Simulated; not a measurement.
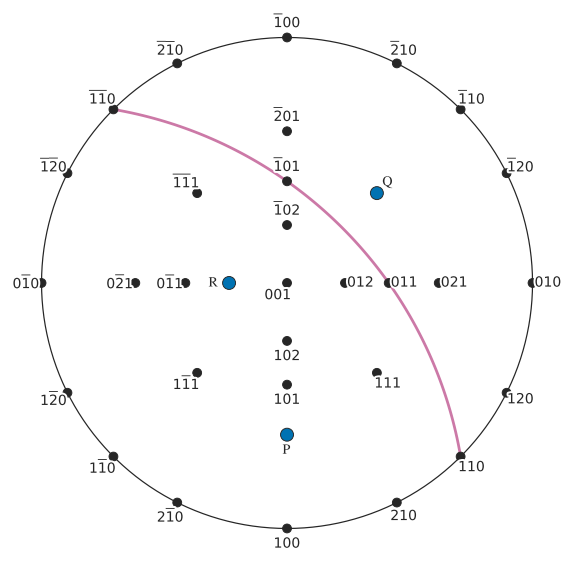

Stereographic projection of plane normals (upper hemisphere) centred on (0 0 1). Crystal: TlF, the geometry relaxed with DFT, PBE, PAW with the program's default frozen-core files, scalar-relativistic; the starting structure was generated, so it need not be a known form of this composition. Symmetry computed with spglib at a tolerance of 0.002 Å; standard conventional cell.

a = 6.158 Å, b = 6.158 Å, c = 6.158 Å, α = 90.00°, β = 90.00°, γ = 90.00°.

Question: Index the poles marked P, Q, R.

Answer: P is (2 0 1), 63.4° from the centre; Q is (−1 1 1), 54.7° from the centre; R is (0 −1 2), 26.6° from the centre.

Question: Which zone does the coloured great circle trace?

Answer: The zone [1 −1 1]: its poles satisfy h − k + l = 0.

Question: What is the angle between the normals of (−1 1 0) and (−1 0 0), and what are their d_hkl = 1/|g|?

Answer: 45.0°; d = 4.354 Å and 6.158 Å.

The run behind this (2 atoms in its input) took 51 s on one thread (processor not recorded). The program was a development build.
